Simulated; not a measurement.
# Run report: GeSe, geometry relaxation (part 2 of 3)

Continued. System: GeSe (R3m, 2 atoms in the cell). Method: DFT PBE+D3(BJ), scalar-relativistic, plane waves, PAW, no spin polarisation; cutoff 420 eV, 12×12×12 k-mesh, Gaussian smearing of 0.02 eV. The structure was built on a prototype by a generator; it need not be a known phase.

Geometry of the input (Å; fractional positions):
```
1.9350  1.1172  3.3367
-1.9350  1.1172  3.3367
0.0000  -2.2343  3.3367
Ge 0.0078  0.0078  0.0078
Se 0.4712  0.4712  0.4712
```

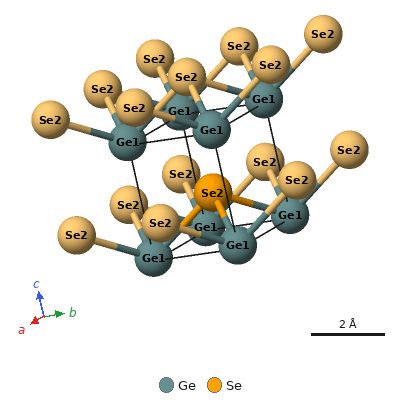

Fig. 1: The geometry at step 8 of the log (ball-and-stick view of the reduced cell, seen slightly off an axis; neighbours outside the cell are drawn fainter; atoms are numbered from 1 in the order of the input).

The program's output, continued:
```
SCF iter   1: F=—  HF=-9765.209457 eV  |F-HF|=—  |Δ(HF+E_count)|=         —  Δρ=1.93e-3  dr2=2.56e-3  ethr=8.58e-6  ⟨swp⟩=2.0  Hψ=24055  notcnv=0
preconditioner: auto → none  [insulator: Δε(μ)=0.495 eV  Ē_g=9.945 eV  σ=0.020 eV  W_gap=1.00  n_scr=14 (ndim 8)  ℏωp=17.1 eV  f_vac=0.014  D(μ)=0.00/eV (n_scr^D=0)  ε∞_Penn≈3.9]
SCF iter   2: F=—  HF=-9765.208867 eV  |F-HF|=—  |Δ(HF+E_count)|=   5.90e-4  Δρ=7.89e-4  dr2=3.93e-4  ethr=8.53e-6  ⟨swp⟩=2.7  Hψ=5925  notcnv=0
SCF iter   3: F=—  HF=-9765.208773 eV  |F-HF|=—  |Δ(HF+E_count)|=   9.34e-5  Δρ=3.57e-4  dr2=4.20e-5  ethr=1.31e-6  ⟨swp⟩=2.1  Hψ=6189  notcnv=0
SCF iter   4: F=—  HF=-9765.208795 eV  |F-HF|=—  |Δ(HF+E_count)|=   2.16e-5  Δρ=8.92e-5  dr2=2.82e-6  ethr=1.40e-7  ⟨swp⟩=2.6  Hψ=6321  notcnv=0
SCF iter   5: F=—  HF=-9765.208798 eV  |F-HF|=—  |Δ(HF+E_count)|=   2.58e-6  Δρ=1.93e-5  dr2=1.21e-7  ethr=9.40e-9  ⟨swp⟩=2.0  Hψ=6426  notcnv=0
SCF iter   6: F=—  HF=-9765.208798 eV  |F-HF|=—  |Δ(HF+E_count)|=   1.35e-7  Δρ=5.68e-6  dr2=7.01e-9  ethr=4.02e-10  ⟨swp⟩=2.0  Hψ=5479  notcnv=0
SCF iter   7: F=—  HF=-9765.208798 eV  |F-HF|=—  |Δ(HF+E_count)|=   5.51e-9  Δρ=1.42e-6  dr2=4.18e-10  ethr=2.34e-11  ⟨swp⟩=2.0  Hψ=6419  notcnv=0
SCF iter   8: F=-9765.208798 eV  HF=-9765.208798 eV  |F-HF|=3.64e-12  |Δ(HF+E_count)|=  2.75e-10  Δρ=1.82e-7  dr2=1.06e-11  ethr=1.00e-12  ⟨swp⟩=4.8  Hψ=19472  notcnv=0
WARN: dispersion: an atom stands within reach of a switch of its C6 between two reference coordination numbers of its element: through that C6 alone, e_disp changes by 0.025 eV or more while the distances to its neighbours run over a stretch of 0.05 Å that contains this geometry (sites counted from 0 in the run's list of atoms or, in a supercell that it derives, in that cell's: here a list of 2) — site 0 (Ge): coordination number 3.423 (about 3.12 to 3.73 with every neighbour 0.05 Å farther or nearer), switch near 3.408 between the references 3.897 (weight 0.53) and 2.919 (weight 0.47), e_disp changing by some 0.04 eV. This is how the published method behaves, and the energy and the forces stay consistent. Where you compare this geometry's total energy with another's, compare their components.e_disp too, and, where the geometries are yours to choose, keep both on one side of the switch, which a site's coordination number tells: a relaxation that ends in reach of it can search the other side under relax.adjacent_minimum: search, except where no move that the cell, the constraints and the symmetry allow carries the atom there
SCF 5 converged in 8 iterations: F = -9765.208798 eV  dr2 = 1.06e-11
relax step   5: F+E_penalty+E_count = -9765.20879775 eV  Δ(F+E_penalty+E_count) = -6.582e-3 eV  max|allowed force component| = 3.820e-2 eV/Å  Δτ_max = 0.0105 Å  P = +0.925 GPa  Ω = 47.400 Å³  energy of the carried Pulay correction = -4.874e-4 eV  (8 SCF iters, accepted)
Crystal: 2 atoms, lattice volume = 49.385 Å³
iter 1 solved again at ethr=7.12e-6 eV; its pass at ethr=3.10e-3 eV (dr2=2.14e-3 eV) is discarded
SCF iter   1: F=—  HF=-9765.203541 eV  |F-HF|=—  |Δ(HF+E_count)|=         —  Δρ=2.19e-3  dr2=2.11e-3  ethr=7.12e-6  ⟨swp⟩=2.0  Hψ=25456  notcnv=0
preconditioner: auto → none  [insulator: Δε(μ)=0.571 eV  Ē_g=9.815 eV  σ=0.020 eV  W_gap=1.00  n_scr=14 (ndim 8)  ℏωp=16.7 eV  f_vac=0.026  D(μ)=0.00/eV (n_scr^D=0)  ε∞_Penn≈3.9]
SCF iter   2: F=—  HF=-9765.203122 eV  |F-HF|=—  |Δ(HF+E_count)|=   4.19e-4  Δρ=9.02e-4  dr2=3.70e-4  ethr=7.04e-6  ⟨swp⟩=3.0  Hψ=6279  notcnv=0
SCF iter   3: F=—  HF=-9765.203074 eV  |F-HF|=—  |Δ(HF+E_count)|=   4.81e-5  Δρ=4.49e-4  dr2=5.45e-5  ethr=1.23e-6  ⟨swp⟩=2.4  Hψ=6328  notcnv=0
SCF iter   4: F=—  HF=-9765.203092 eV  |F-HF|=—  |Δ(HF+E_count)|=   1.81e-5  Δρ=1.46e-4  dr2=5.35e-6  ethr=1.82e-7  ⟨swp⟩=2.0  Hψ=5019  notcnv=0
SCF iter   5: F=—  HF=-9765.203096 eV  |F-HF|=—  |Δ(HF+E_count)|=   3.91e-6  Δρ=2.71e-5  dr2=2.18e-7  ethr=1.78e-8  ⟨swp⟩=2.0  Hψ=6426  notcnv=0
SCF iter   6: F=-9765.203096 eV  HF=-9765.203096 eV  |F-HF|=6.67e-9  |Δ(HF+E_count)|=   2.79e-7  Δρ=5.79e-6  dr2=8.67e-9  ethr=6.67e-10  ⟨swp⟩=10.0  Hψ=30253  notcnv=0
WARN: dispersion: an atom stands within reach of a switch of its C6 between two reference coordination numbers of its element: through that C6 alone, e_disp changes by 0.025 eV or more while the distances to its neighbours run over a stretch of 0.05 Å that contains this geometry (sites counted from 0 in the run's list of atoms or, in a supercell that it derives, in that cell's: here a list of 2) — site 0 (Ge): coordination number 3.170 (about 2.90 to 3.44 with every neighbour 0.05 Å farther or nearer), switch near 3.408 between the references 2.919 (weight 0.86) and 3.897 (weight 0.13), e_disp changing by some 0.03 eV. This is how the published method behaves, and the energy and the forces stay consistent. Where you compare this geometry's total energy with another's, compare their components.e_disp too, and, where the geometries are yours to choose, keep both on one side of the switch, which a site's coordination number tells: a relaxation that ends in reach of it can search the other side under relax.adjacent_minimum: search, except where no move that the cell, the constraints and the symmetry allow carries the atom there
SCF 6 converged in 6 iterations: F = -9765.203096 eV  dr2 = 8.67e-9
relax step   6: F+E_penalty+E_count = -9765.20309608 eV  Δ(F+E_penalty+E_count) = +5.702e-3 eV  max|allowed force component| = 3.733e-2 eV/Å  Δτ_max = 0.0257 Å  P = -2.188 GPa  Ω = 49.385 Å³  energy of the carried Pulay correction = -7.068e-4 eV  (6 SCF iters, dr2 threshold 2.00e-7 eV, rejected (line search))
Crystal: 2 atoms, lattice volume = 47.834 Å³
iter 1 solved again at ethr=4.96e-6 eV; its pass at ethr=3.10e-3 eV (dr2=1.49e-3 eV) is discarded
SCF iter   1: F=—  HF=-9765.212484 eV  |F-HF|=—  |Δ(HF+E_count)|=         —  Δρ=1.53e-3  dr2=1.47e-3  ethr=4.96e-6  ⟨swp⟩=2.0  Hψ=23983  notcnv=0
preconditioner: auto → none  [insulator: Δε(μ)=0.466 eV  Ē_g=9.926 eV  σ=0.020 eV  W_gap=1.00  n_scr=14 (ndim 8)  ℏωp=17.0 eV  f_vac=0.017  D(μ)=0.00/eV (n_scr^D=0)  ε∞_Penn≈3.9]
SCF iter   2: F=—  HF=-9765.212147 eV  |F-HF|=—  |Δ(HF+E_count)|=   3.37e-4  Δρ=6.24e-4  dr2=2.33e-4  ethr=4.91e-6  ⟨swp⟩=2.5  Hψ=5890  notcnv=0
SCF iter   3: F=—  HF=-9765.212095 eV  |F-HF|=—  |Δ(HF+E_count)|=   5.20e-5  Δρ=2.94e-4  dr2=2.57e-5  ethr=7.75e-7  ⟨swp⟩=2.1  Hψ=6241  notcnv=0
SCF iter   4: F=—  HF=-9765.212110 eV  |F-HF|=—  |Δ(HF+E_count)|=   1.50e-5  Δρ=7.26e-5  dr2=1.72e-6  ethr=8.57e-8  ⟨swp⟩=2.4  Hψ=6019  notcnv=0
SCF iter   5: F=—  HF=-9765.212111 eV  |F-HF|=—  |Δ(HF+E_count)|=   1.14e-6  Δρ=1.50e-5  dr2=7.22e-8  ethr=5.74e-9  ⟨swp⟩=2.0  Hψ=6426  notcnv=0
SCF iter   6: F=—  HF=-9765.212112 eV  |F-HF|=—  |Δ(HF+E_count)|=   8.52e-8  Δρ=4.32e-6  dr2=4.17e-9  ethr=2.41e-10  ⟨swp⟩=2.0  Hψ=5479  notcnv=0
SCF iter   7: F=—  HF=-9765.212112 eV  |F-HF|=—  |Δ(HF+E_count)|=   2.74e-9  Δρ=1.08e-6  dr2=2.44e-10  ethr=1.39e-11  ⟨swp⟩=2.0  Hψ=5481  notcnv=0
SCF iter   8: F=-9765.212112 eV  HF=-9765.212112 eV  |F-HF|=0.00e0  |Δ(HF+E_count)|=  1.33e-10  Δρ=1.32e-7  dr2=5.50e-12  ethr=1.00e-12  ⟨swp⟩=6.2  Hψ=18494  notcnv=0
WARN: dispersion: an atom stands within reach of a switch of its C6 between two reference coordination numbers of its element: through that C6 alone, e_disp changes by 0.025 eV or more while the distances to its neighbours run over a stretch of 0.05 Å that contains this geometry (sites counted from 0 in the run's list of atoms or, in a supercell that it derives, in that cell's: here a list of 2) — site 0 (Ge): coordination number 3.355 (about 3.06 to 3.65 with every neighbour 0.05 Å farther or nearer), switch near 3.408 between the references 2.919 (weight 0.60) and 3.897 (weight 0.40), e_disp changing by some 0.04 eV. This is how the published method behaves, and the energy and the forces stay consistent. Where you compare this geometry's total energy with another's, compare their components.e_disp too, and, where the geometries are yours to choose, keep both on one side of the switch, which a site's coordination number tells: a relaxation that ends in reach of it can search the other side under relax.adjacent_minimum: search, except where no move that the cell, the constraints and the symmetry allow carries the atom there
SCF 7 converged in 8 iterations: F = -9765.212112 eV  dr2 = 5.50e-12
relax step   7: F+E_penalty+E_count = -9765.21211152 eV  Δ(F+E_penalty+E_count) = -3.314e-3 eV  max|allowed force component| = 4.250e-3 eV/Å  Δτ_max = 0.0104 Å  P = +0.516 GPa  Ω = 47.834 Å³  energy of the carried Pulay correction = -5.362e-4 eV  (8 SCF iters, accepted)
Crystal: 2 atoms, lattice volume = 48.239 Å³
Basis set: ecut = 420 eV, 941 PW (Γ), exchange–correlation on 54×54×54 points (8 copies of the dense FFT grid, shifted against one another)
iter 1 solved again at ethr=3.45e-7 eV; its pass at ethr=3.10e-3 eV (dr2=1.04e-4 eV) is discarded
SCF iter   1: F=—  HF=-9765.212754 eV  |F-HF|=—  |Δ(HF+E_count)|=         —  Δρ=4.29e-4  dr2=8.05e-5  ethr=3.45e-7  ⟨swp⟩=3.1  Hψ=24137  notcnv=0
preconditioner: auto → none  [insulator: Δε(μ)=0.463 eV  Ē_g=9.904 eV  σ=0.020 eV  W_gap=1.00  n_scr=14 (ndim 8)  ℏωp=16.9 eV  f_vac=0.021  D(μ)=0.00/eV (n_scr^D=0)  ε∞_Penn≈3.9]
SCF iter   2: F=—  HF=-9765.212749 eV  |F-HF|=—  |Δ(HF+E_count)|=   4.71e-6  Δρ=1.92e-4  dr2=1.58e-5  ethr=2.68e-7  ⟨swp⟩=2.4  Hψ=5099  notcnv=0
SCF iter   3: F=—  HF=-9765.212748 eV  |F-HF|=—  |Δ(HF+E_count)|=   1.46e-6  Δρ=9.92e-5  dr2=2.86e-6  ethr=5.28e-8  ⟨swp⟩=2.0  Hψ=6382  notcnv=0
SCF iter   4: F=—  HF=-9765.212749 eV  |F-HF|=—  |Δ(HF+E_count)|=   8.74e-7  Δρ=3.59e-5  dr2=3.55e-7  ethr=9.52e-9  ⟨swp⟩=2.2  Hψ=5067  notcnv=0
SCF iter   5: F=-9765.212749 eV  HF=-9765.212749 eV  |F-HF|=1.23e-8  |Δ(HF+E_count)|=   1.55e-7  Δρ=7.07e-6  dr2=1.39e-8  ethr=6.67e-10  ⟨swp⟩=10.4  Hψ=30271  notcnv=0
WARN: dispersion: an atom stands within reach of a switch of its C6 between two reference coordination numbers of its element: through that C6 alone, e_disp changes by 0.025 eV or more while the distances to its neighbours run over a stretch of 0.05 Å that contains this geometry (sites counted from 0 in the run's list of atoms or, in a supercell that it derives, in that cell's: here a list of 2) — site 0 (Ge): coordination number 3.301 (about 3.02 to 3.59 with every neighbour 0.05 Å farther or nearer), switch near 3.408 between the references 2.919 (weight 0.70) and 3.897 (weight 0.30), e_disp changing by some 0.04 eV. This is how the published method behaves, and the energy and the forces stay consistent. Where you compare this geometry's total energy with another's, compare their components.e_disp too, and, where the geometries are yours to choose, keep both on one side of the switch, which a site's coordination number tells: a relaxation that ends in reach of it can search the other side under relax.adjacent_minimum: search, except where no move that the cell, the constraints and the symmetry allow carries the atom there
SCF 8 converged in 5 iterations: F = -9765.212749 eV  dr2 = 1.39e-8
relax step   8: F+E_penalty+E_count = -9765.21274882 eV  Δ(F+E_penalty+E_count) = -6.373e-4 eV  max|allowed force component| = 6.195e-3 eV/Å  Δτ_max = 0.0039 Å  P = -0.174 GPa  Ω = 48.239 Å³  energy of the carried Pulay correction = -5.813e-4 eV  (5 SCF iters, dr2 threshold 2.00e-7 eV, accepted)
Crystal: 2 atoms, lattice volume = 48.146 Å³
iter 1 solved again at ethr=4.95e-8 eV; its pass at ethr=3.10e-3 eV (dr2=1.48e-5 eV) is discarded
SCF iter   1: F=—  HF=-9765.212805 eV  |F-HF|=—  |Δ(HF+E_count)|=         —  Δρ=1.15e-4  dr2=1.30e-5  ethr=4.95e-8  ⟨swp⟩=2.5  Hψ=20878  notcnv=0
preconditioner: auto → none  [insulator: Δε(μ)=0.454 eV  Ē_g=9.912 eV  σ=0.020 eV  W_gap=1.00  n_scr=14 (ndim 8)  ℏωp=16.9 eV  f_vac=0.021  D(μ)=0.00/eV (n_scr^D=0)  ε∞_Penn≈3.9]
SCF iter   2: F=—  HF=-9765.212808 eV  |F-HF|=—  |Δ(HF+E_count)|=   2.47e-6  Δρ=5.20e-5  dr2=2.00e-6  ethr=4.33e-8  ⟨swp⟩=2.1  Hψ=4443  notcnv=0
SCF iter   3: F=—  HF=-9765.212807 eV  |F-HF|=—  |Δ(HF+E_count)|=   5.47e-7  Δρ=1.96e-5  dr2=1.86e-7  ethr=6.68e-9  ⟨swp⟩=2.3  Hψ=6061  notcnv=0
SCF iter   4: F=-9765.212807 eV  HF=-9765.212807 eV  |F-HF|=4.02e-9  |Δ(HF+E_count)|=   1.08e-8  Δρ=4.73e-6  dr2=9.79e-9  ethr=2.63e-10  ⟨swp⟩=9.7  Hψ=26515  notcnv=0
WARN: dispersion: an atom stands within reach of a switch of its C6 between two reference coordination numbers of its element: through that C6 alone, e_disp changes by 0.025 eV or more while the distances to its neighbours run over a stretch of 0.05 Å that contains this geometry (sites counted from 0 in the run's list of atoms or, in a supercell that it derives, in that cell's: here a list of 2) — site 0 (Ge): coordination number 3.312 (about 3.03 to 3.60 with every neighbour 0.05 Å farther or nearer), switch near 3.408 between the references 2.919 (weight 0.68) and 3.897 (weight 0.32), e_disp changing by some 0.04 eV. This is how the published method behaves, and the energy and the forces stay consistent. Where you compare this geometry's total energy with another's, compare their components.e_disp too, and, where the geometries are yours to choose, keep both on one side of the switch, which a site's coordination number tells: a relaxation that ends in reach of it can search the other side under relax.adjacent_minimum: search, except where no move that the cell, the constraints and the symmetry allow carries the atom there
SCF 9 converged in 4 iterations: F = -9765.212807 eV  dr2 = 9.79e-9
relax step   9: F+E_penalty+E_count = -9765.21280738 eV  Δ(F+E_penalty+E_count) = -5.856e-5 eV  max|allowed force component| = 1.259e-3 eV/Å  Δτ_max = 0.0002 Å  P = +0.013 GPa  Ω = 48.146 Å³  energy of the carried Pulay correction = -5.710e-4 eV  (4 SCF iters, dr2 threshold 7.89e-8 eV, accepted)
Basis set: ecut = 420 eV, 941 PW (Γ), exchange–correlation on 60×60×60 points (8 copies of the dense FFT grid, shifted against one another)
Initial wavefunctions: pseudopotential atomic-orbital guess (no wavefunctions were taken with the density)
iter 1 solved again at ethr=2.62e-7 eV; its pass at ethr=3.10e-3 eV (dr2=7.86e-5 eV) is discarded
SCF iter   1: F=—  HF=-9765.192001 eV  |F-HF|=—  |Δ(HF+E_count)|=         —  Δρ=1.87e-3  dr2=5.67e-5  ethr=2.62e-7  ⟨swp⟩=2.6  Hψ=25614  notcnv=0
preconditioner: auto → none  [insulator: Δε(μ)=0.463 eV  Ē_g=9.917 eV  σ=0.020 eV  W_gap=1.00  n_scr=14 (ndim 8)  ℏωp=16.9 eV  f_vac=0.019  D(μ)=0.00/eV (n_scr^D=0)  ε∞_Penn≈3.9]
SCF iter   2: F=—  HF=-9765.208226 eV  |F-HF|=—  |Δ(HF+E_count)|=   1.62e-2  Δρ=9.40e-4  dr2=1.83e-5  ethr=1.89e-7  ⟨swp⟩=2.0  Hψ=5287  notcnv=0
SCF iter   3: F=—  HF=-9765.212312 eV  |F-HF|=—  |Δ(HF+E_count)|=   4.09e-3  Δρ=4.54e-4  dr2=3.77e-6  ethr=6.11e-8  ⟨swp⟩=2.0  Hψ=4780  notcnv=0
SCF iter   4: F=—  HF=-9765.213401 eV  |F-HF|=—  |Δ(HF+E_count)|=   1.09e-3  Δρ=1.53e-4  dr2=6.33e-7  ethr=1.26e-8  ⟨swp⟩=2.1  Hψ=6226  notcnv=0
SCF iter   5: F=—  HF=-9765.213532 eV  |F-HF|=—  |Δ(HF+E_count)|=   1.32e-4  Δρ=2.62e-5  dr2=2.23e-8  ethr=2.11e-9  ⟨swp⟩=2.0  Hψ=5489  notcnv=0
SCF iter   6: F=—  HF=-9765.213536 eV  |F-HF|=—  |Δ(HF+E_count)|=   3.78e-6  Δρ=3.79e-6  dr2=2.14e-9  ethr=7.44e-11  ⟨swp⟩=2.0  Hψ=5879  notcnv=0
SCF iter   7: F=—  HF=-9765.213536 eV  |F-HF|=—  |Δ(HF+E_count)|=   5.00e-8  Δρ=5.47e-7  dr2=6.88e-11  ethr=7.15e-12  ⟨swp⟩=2.0  Hψ=4532  notcnv=0
SCF iter   8: F=-9765.213536 eV  HF=-9765.213536 eV  |F-HF|=1.46e-11  |Δ(HF+E_count)|=  9.22e-10  Δρ=1.21e-7  dr2=1.13e-11  ethr=1.00e-12  ⟨swp⟩=5.4  Hψ=15115  notcnv=0
WARN: dispersion: an atom stands within reach of a switch of its C6 between two reference coordination numbers of its element: through that C6 alone, e_disp changes by 0.025 eV or more while the distances to its neighbours run over a stretch of 0.05 Å that contains this geometry (sites counted from 0 in the run's list of atoms or, in a supercell that it derives, in that cell's: here a list of 2) — site 0 (Ge): coordination number 3.312 (about 3.03 to 3.60 with every neighbour 0.05 Å farther or nearer), switch near 3.408 between the references 2.919 (weight 0.68) and 3.897 (weight 0.32), e_disp changing by some 0.04 eV. This is how the published method behaves, and the energy and the forces stay consistent. Where you compare this geometry's total energy with another's, compare their components.e_disp too, and, where the geometries are yours to choose, keep both on one side of the switch, which a site's coordination number tells: a relaxation that ends in reach of it can search the other side under relax.adjacent_minimum: search, except where no move that the cell, the constraints and the symmetry allow carries the atom there
SCF 10 converged in 8 iterations: F = -9765.213536 eV  dr2 = 1.13e-11
relax step  10: F+E_penalty+E_count = -9765.21353597 eV  Δ(F+E_penalty+E_count) = -7.286e-4 eV  max|allowed force component| = 1.612e-3 eV/Å  Δτ_max = 0.0000 Å  P = +0.030 GPa  Ω = 48.146 Å³  stress off target by 4.90e-2 GPa  SCF on the basis re-selected at this cell (its energy is not comparable with the rows above)  (8 SCF iters)
```

Timing: the PBE+D3(BJ) cell relaxation behind this (2 atoms in its input) took 6.2 min of wall time on one thread of Arm Neoverse N1, with a peak memory of 0.53 GiB. The command was `dft run input.yaml --threads 1 --pin off --max-ram 2560MiB --backend cpu --events-out ev --progress --plain --runs-dir out`. The host was shared with other jobs. The program was a development build.
